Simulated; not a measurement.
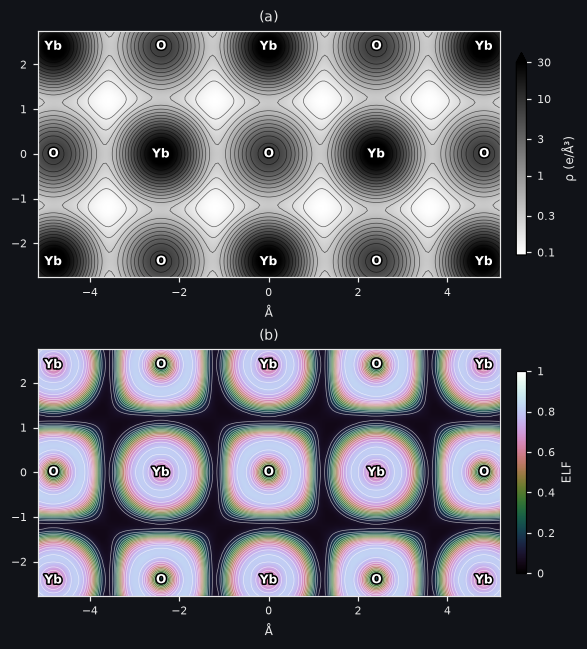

*YbO. (a) valence electron density; (b) ELF on the (001) plane of the conventional cell.*

Space group Fm-3m; a generated structure, not necessarily the stable one; built by placing these elements on a known structure type; computed without spin polarisation; no Hubbard U on the f states and no spin–orbit coupling.

These are results of DFT PBE, scalar-relativistic, plane waves, PAW, not measurements.

In a PAW calculation such maps are meaningful between the atoms, not at the nuclei.

Question: Describe what can be read from this map.

Answer:
- The section cuts through Yb and O sites.
- Yb–O (2.41 Å): the density is about 0.33 e/Å³ at the midpoint; the ELF is about 0.10 at the midpoint; no localised pair shows between them.
- Between the atoms the lowest density in this plane is 0.09 e/Å³.
- The features right at Yb lie inside the PAW spheres, where the map follows smoothed inner orbitals and isn't to be read closely.

Question: Does the calculation give a band gap?

Answer: It is gapless in this calculation (a metal or semimetal); semilocal functionals without U, or without the true magnetic order, often close the gap of such compounds.

The PBE single point behind this (2 atoms in its input) took 1.1 s of wall time on 4 threads of Arm Neoverse V1, with a peak memory of 0.34 GiB. The command was `dft run input.yaml --threads 4 --pin off --max-ram 10240MiB --backend cpu --events-out ev --progress --plain --runs-dir out`. The host was shared, so the time is rough. The program was a development build.
